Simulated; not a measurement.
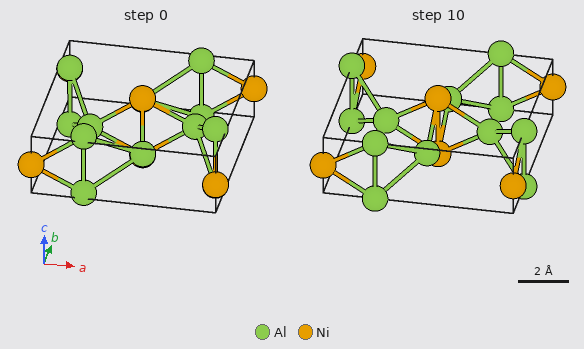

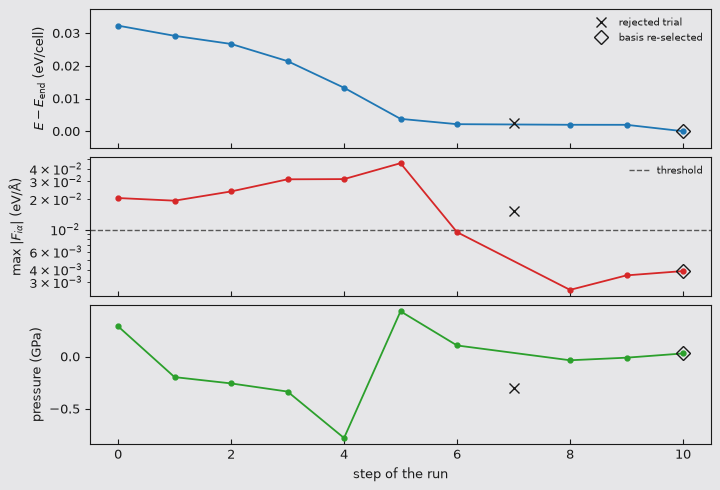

First and last geometry of a relaxation of solid Al4Ni (a generated structure, set up in I4/m), with the history of the run. Style: ball-and-stick. Shown: the conventional cell (2 times the calculation's cell), from a free direction. Lengths and directions refer to the drawn axes.

The calculation used DFT PBE, scalar-relativistic, plane waves, PAW.

Input
```yaml
crystal:
  lattice:
    - [-3.7959767084, 3.7959767084, 1.3276002956]
    - [3.7959767084, -3.7959767084, 1.3276002956]
    - [3.7959767084, 3.7959767084, -1.3276002956]
  atoms:
    - { symbol: Al, position: [0.0581184726, 0.7270455894, 0.785164062] }
    - { symbol: Al, position: [0.9418815274, 0.2729544106, 0.214835938] }
    - { symbol: Al, position: [0.2729544106, 0.0581184726, 0.3310728832] }
    - { symbol: Al, position: [0.7270455894, 0.9418815274, 0.6689271168] }
    - { symbol: Ni, position: [0.5, 0.5, 0.0] }
basis:
  ecutwfc: 420
kpoints:
  mp_grid: { grid: [14, 14, 14] }
hamiltonian:
  xc: pbe
scf:
  occupations: { method: gaussian, width: 0.1 }
output:
  forces: true
  stress: true
  eigenvalues: true
relax:
  adjacent_minimum: "off"
  f_tol: 0.01
  max_steps: 80
  cell: { stress_tol: 0.05 }
```

Launched with:
```bash
dft run input.yaml --threads 1 --pin off --max-ram 2560MiB --backend cpu --events-out ev --progress --plain --runs-dir out
```

Q: Did the run converge, and what did it change?

A: It converged. The largest moves relative to the cell, 0.46 Å, are those of Al1, Al2, Al3 and Al4. Al3 goes along −a. Ni stays in place. Cell: a = b 7.592 → 7.823 Å (+3.0 %), c 2.655 → 2.604 Å (−1.9 %). Volume +4.1 %. Near-neighbour distances that change, for instance: Al1–Al1 2.655 → 2.604 Å, Ni5–Ni5 2.655 → 2.604 Å, Al1–Al3 2.845 → 2.826 Å. The space group (tolerance 0.01 Å) goes from I4/m (No. 87) to I4/mmm (No. 139). After 8 accepted moves (10 points after the start) the energy has fallen by 32.3 meV per cell of the calculation. Largest force component: 0.021 eV/Å at the start, 0.0039 eV/Å at the end. Pressure: 0.29 GPa at the start and 0.03 GPa at the end. The line search rejected the trial step at point 7 of the run, counted from 0. The SCF was repeated once at an unchanged geometry on a basis and grid sized afresh for the cell, which shifted the energy by 2.0 meV per cell of the calculation at most.

```
step  E − E(0), meV/atom  largest force component, eV/Å  pressure, GPa  volume, Å³/atom                      note
   0                0.00                         0.0206           0.29           15.304                          
   1               -0.62                         0.0194          -0.20           15.431                          
   2               -1.12                         0.0239          -0.26           15.504                          
   3               -2.17                         0.0315          -0.34           15.694                          
   4               -3.80                         0.0317          -0.78           16.049                          
   5               -5.70                         0.0456           0.43           15.875                          
   6               -6.03                         0.0094           0.11           15.915                          
   7               -5.94                         0.0154          -0.31           15.993                  rejected
   8               -6.06                         0.0025          -0.04           15.939                          
   9               -6.06                         0.0035          -0.01           15.937                          
  10               -6.46                         0.0039           0.03           15.937  same geometry, new basis
```

Time and hardware: the PBE cell relaxation behind this (5 atoms in its input) took 4.7 min on one thread of Arm Neoverse V2, with a peak memory of 0.72 GiB. The host was shared, and the program was a development build.
